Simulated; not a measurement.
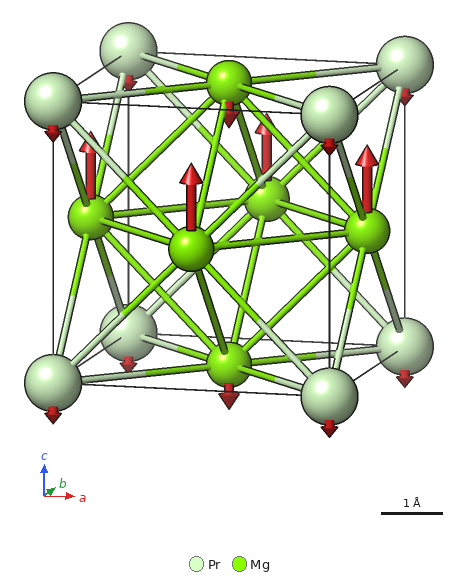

Phonons of a crystal of PrMg₃ (a generated structure), space group Pm-3m (No. 221), at the zone centre. The optical levels lie at 132 (×3), 182 (×3), 197 (×3) cm⁻¹. One mode is drawn. The red arrows are the displacements of the atoms (eigenvector over the root of the mass), of arbitrary overall length and sign. Style: ball-and-stick. Shown: the cell of the calculation, slightly off an axis.

Theory: DFT PBE, scalar-relativistic, plane waves, PAW. Set-up: plane-wave cutoff 420 eV; k-point mesh 10 × 10 × 10; occupations fermi dirac; smearing width 0.15 eV; no spin polarisation.

The frequencies depend somewhat on the k-mesh and the smearing.

> Which of these frequencies is the drawn mode's?

The level at 197 cm⁻¹. This is the T₁u mode (triply degenerate; one member of the set is drawn), the highest optical level, infrared-active by symmetry. All motion is along c; the kinetic energy is shared as Mg 83 %, Pr 17 %. The crystal is a metal, so free carriers screen the infrared response.

Limits of the set-up: 4f states are treated without a Hubbard U.

Time and hardware: the PBE phonon run behind this took 14 min of wall time on one thread of Intel Xeon Platinum 8375C (Ice Lake), with a peak memory of 1.8 GiB. Launch command: `dft run input.yaml --threads 1 --pin off --max-ram 3072MiB --backend cpu --events-out ev --progress --plain --runs-dir out`. The host was shared with other jobs. The program was a development build.
